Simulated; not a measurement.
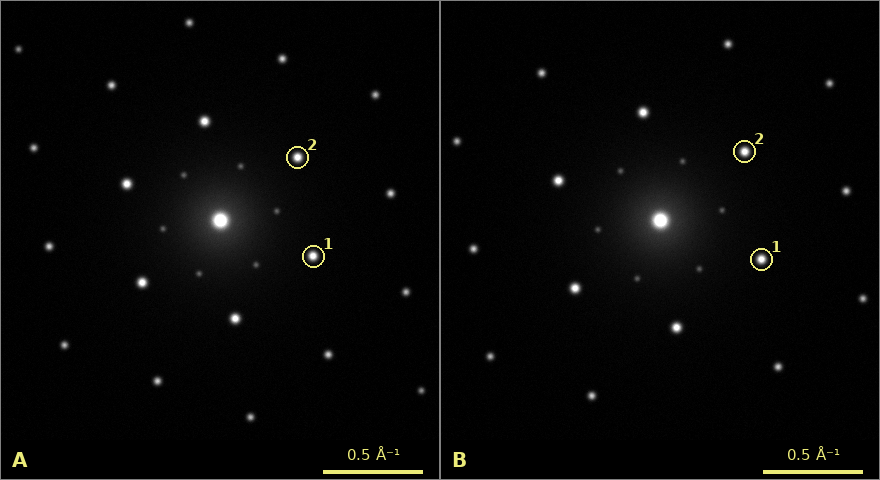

Kinematic electron diffraction patterns (200 kV, B = 0.5 Å², same scale) along [001] of the run's own cell, for the start and the end of one relaxation of TiTe with the program, DFT PBEsol, scalar-relativistic, plane waves, PAW. k mesh 12×12×6. The start is a generated model structure, and the relaxation ends in the nearest stationary point of its symmetry, not necessarily the ground state. Spot 1 is -1 -1 0 and spot 2 is 1 -2 0 in both.

Start structure:

```yaml
crystal:
  lattice:
    - [3.93937, 0.00000, 0.00000]
    - [-1.96969, 3.41159, 0.00000]
    - [0.00000, 0.00000, 6.40877]
  atoms:
    - { symbol: Ti, position: [0.00000, 0.00000, 0.00000] }
    - { symbol: Te, position: [0.33333, 0.66667, 0.25000] }
    - { symbol: Ti, position: [0.00000, 0.00000, 0.50000] }
    - { symbol: Te, position: [0.66667, 0.33333, 0.75000] }
```

Which pattern belongs to the start structure, and which to the relaxed one?

A is the start: its cell gives d(1) = 1.970 Å, d(2) = 1.970 Å and an angle of 60.0°. B is the relaxed structure, with d(1) = 1.805 Å (-8.4 %), d(2) = 1.805 Å (-8.4 %) and 60.0°.

What did the relaxation do to the structure and the energy?

The volume changed by -5.3 % to 20.38 Å³ an atom; the fractional coordinates hardly changed; the space group stayed P6_3/mmc (No. 194); the free energy fell by 76 meV an atom. Relaxed cell: a = 3.610 Å, b = 3.610 Å, c = 7.223 Å, α = 90.00°, β = 90.00°, γ = 120.00°.

Timing: the PBEsol cell relaxation behind this (4 atoms in its input) took 2.2 min of wall time on one thread of Intel Xeon Platinum 8488C (Sapphire Rapids), with a peak memory of 0.54 GiB. Launch command: `dft run input.yaml --threads 1 --pin off --max-ram 2560MiB --backend cpu --events-out ev --progress --plain --runs-dir out`. The host was shared with other jobs. The program was a development build.
